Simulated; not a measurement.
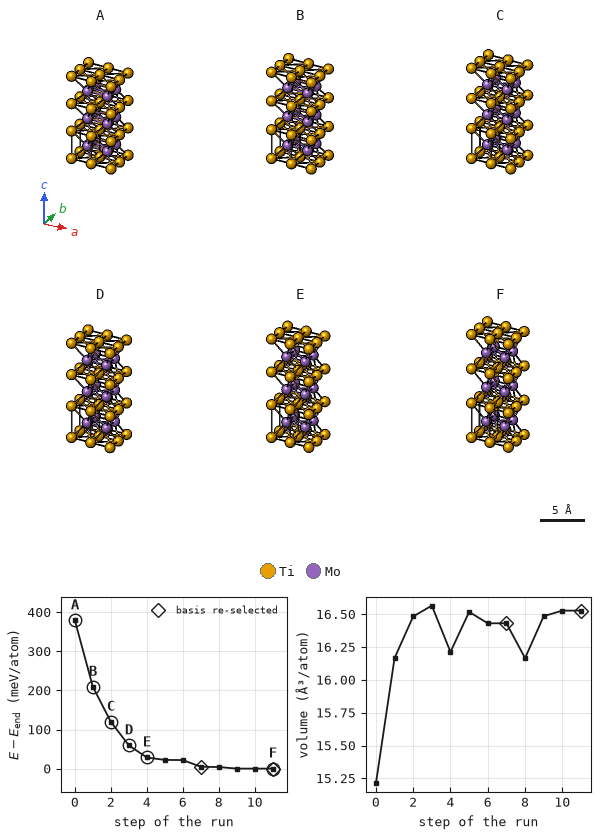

Frames of a relaxation of crystalline TiMo (built on the tungsten carbide_187 type) (coarse preliminary run), marked on the history of the run. The picture is a ball-and-stick view of the cell of the calculation, repeated 2 × 2 × 3 with one cell outlined, seen slightly off an axis.

Case: tungsten carbide type (P-6m2, No. 187).

Theory: DFT PBE, scalar-relativistic, plane waves, PAW.

Input file:
```yaml
crystal:
  lattice:
    - [3.3024338996, 0.0, 0.0]
    - [-1.6512169498, 2.8599916514, 0.0]
    - [0.0, 0.0, 3.2210242636]
  atoms:
    - { symbol: Ti, position: [0.0, 0.0, 0.0] }
    - { symbol: Mo, position: [0.6666666667, 0.3333333333, 0.5] }
basis:
  ecutwfc: 420
kpoints:
  mp_grid: { grid: [6, 6, 6] }
hamiltonian:
  xc: pbe
scf:
  occupations: { method: gaussian, width: 0.1 }
  lower_state_search: "off"
output:
  forces: true
  stress: true
  eigenvalues: true
relax:
  adjacent_minimum: "off"
  f_tol: 0.04
  max_steps: 70
  cell: { stress_tol: 0.4 }
```

Launched with:
```bash
dft run input.yaml --threads 1 --pin off --max-ram 2560MiB --backend cpu --events-out ev --progress --plain --runs-dir out
```

### Describe the path.

The energy falls by 379 meV per atom in 9 accepted moves (11 points after the start). All forces vanish by symmetry, so only the cell relaxes. The pressure goes from 23.12 to 0.02 GPa. The SCF was repeated twice at an unchanged geometry on a basis and grid sized afresh for the cell, which shifted the energy by 17.0 meV per atom at most. No atom moves by more than 0.005 Å relative to the cell. The drawn cell changes as follows: a = b 3.302 → 3.076 Å (−6.9 %), c 3.221 → 4.035 Å (+25.3 %); the volume changes by +8.7 %. Among the contacts that change: Mo2–Mo2 3.302 → 3.076 Å, Ti1–Ti1 3.302 → 3.076 Å, Ti1–Mo2 2.496 → 2.688 Å. The space group stays P-6m2 (No. 187). The run took 24 s on 1 thread of Arm Neoverse V1 (shared host), peak memory 0.31 GiB. Energy changes below include the shifts from bases selected anew. From step 0 to 1: volume +6.3 %, energy −170 meV per atom. From step 1 to 2: volume +2.0 %, energy −89.4 meV per atom. From step 2 to 3: volume +0.5 %, energy −60.3 meV per atom. From step 3 to 4: volume −2.1 %, energy −30.9 meV per atom. From step 4 to 11: volume +1.9 %, energy −28.5 meV per atom.
